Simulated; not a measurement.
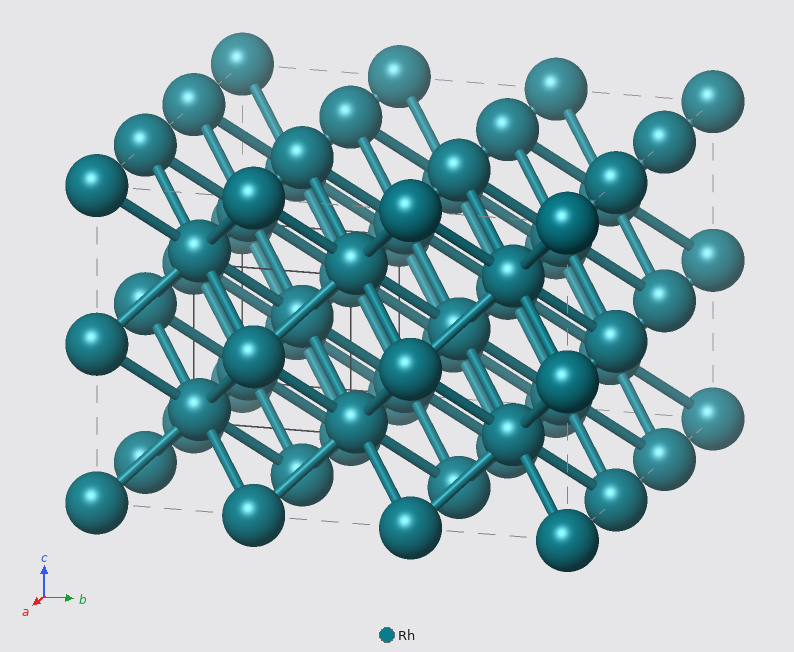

This ball-and-stick model is shown slightly off an axis. One conventional unit cell is drawn solid; the view covers 3×3×2 cells.

Rh, space group Im-3m (No. 229), a = 3.07 Å, b = 3.07 Å, c = 3.07 Å, α = 90.00°, β = 90.00°, γ = 90.00°.

Method used: DFT PBE, scalar-relativistic, plane waves, PAW. It ran with a kinetic-energy cutoff of 420 eV, k-points about 0.14 Å⁻¹ apart, Gaussian smearing of 0.05 eV, no spin polarisation.

Classify it as metallic or gapped, with the value.

Answer. No gap: in this calculation bands cross the Fermi level.

Under what pressure is the structure?

Answer. The computed pressure is -0.1 GPa, close to zero.

The cell started as a structure type filled with this element by a generator (whether the element takes this form wasn't checked). The cell was then set to another volume. It was run through an electronic-structure code as a DFT input.

Cost: the PBE single point behind this took 1.3 s of wall time on 2 threads (processor not recorded). The program was a development build.
